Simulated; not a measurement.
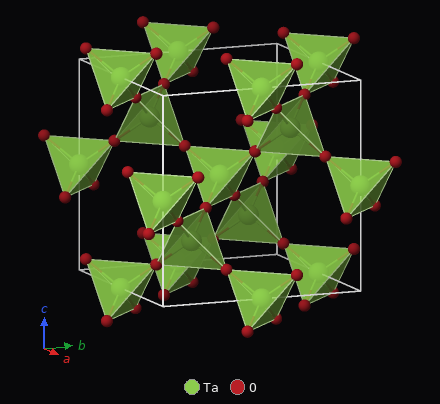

Polyhedra are drawn about Ta (bonds: O–Ta below 2.2 Å); other atoms are plain spheres.

TaO₂ (space group Fd-3m, No. 227): the geometry relaxed with the program, DFT PBE, scalar-relativistic, plane waves, PAW; the starting structure was generated, so it need not be a known form of this composition.

Sharing among the drawn polyhedra:

| site | polyhedron | corner-sharing neighbours | edge-sharing | face-sharing | bond (Å) |
| --- | --- | --- | --- | --- | --- |
| Ta | TaO4 tetrahedron | 4 | 0 | 0 | 1.91 |

They form a three-dimensional framework of corner-sharing tetrahedra.

The PBE cell relaxation behind this (6 atoms in its input) took 28 s (wall time) on one thread of Arm Neoverse V1, with a peak memory of 0.47 GiB. The host was shared with other jobs. The program was a development build.
